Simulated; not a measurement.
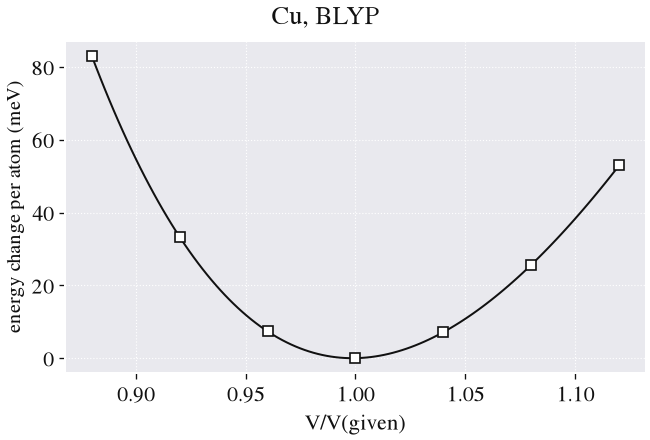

The picture above shows the energy change per atom against V/V(given) for Cu, space group P6_3/mmc (No. 194).

Cell as given: a = 2.620 Å, b = 2.620 Å, c = 8.550 Å, α = 90.00°, β = 90.00°, γ = 120.00°; 4 atoms.

Method: plane-wave DFT, scalar-relativistic PAW made under PBE with cores redone for the functional, no dispersion; the given relaxed cell is scaled uniformly, energy at zero smearing counts from the unscaled cell, pressure at the given Fermi-Dirac smearing is positive in compression. Level: BLYP, no spin polarisation.

wave cutoff 420 eV; smearing width 0.1 eV; k mesh 15×15×4.

V(given) is 12.71 Å³/atom.

This calculation gives: equilibrium volume 12.69 Å³/atom and bulk modulus 115 GPa.

Now the level changes from BLYP to RPBE, each curve being scaled from that level's own relaxed cell. The second calculation uses k mesh 16×16×5. Predict the effect.

The equilibrium volume falls from 12.69 to 12.40 Å³/atom (−2.3 %) and the bulk modulus rises from 115 to 123 GPa (+7.0 %).

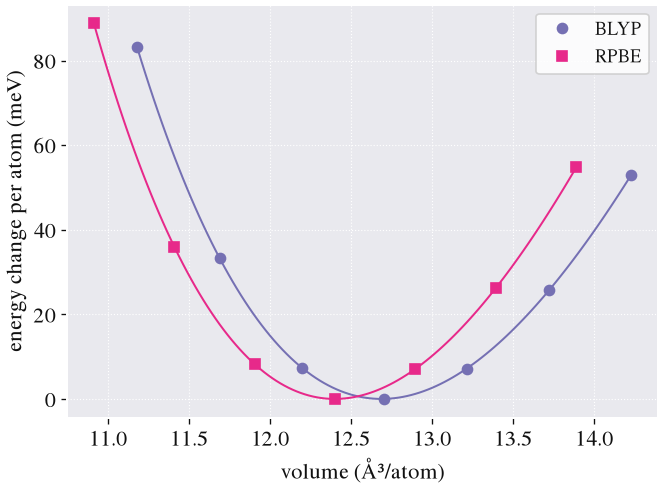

The two results together.

V0 and the bulk modulus come from third-order Birch–Murnaghan fits.

Wall time of the runs with 4 atoms in the input: BLYP equation of state (7 runs), 3.2 to 6.1 s each on 2 threads of Arm Neoverse V2; RPBE equation of state (7 runs), 3.9 to 7.2 s each on 2 threads of Arm Neoverse V1. Each time covers all that its run computed. The hosts were shared with other jobs. The program was a development build.
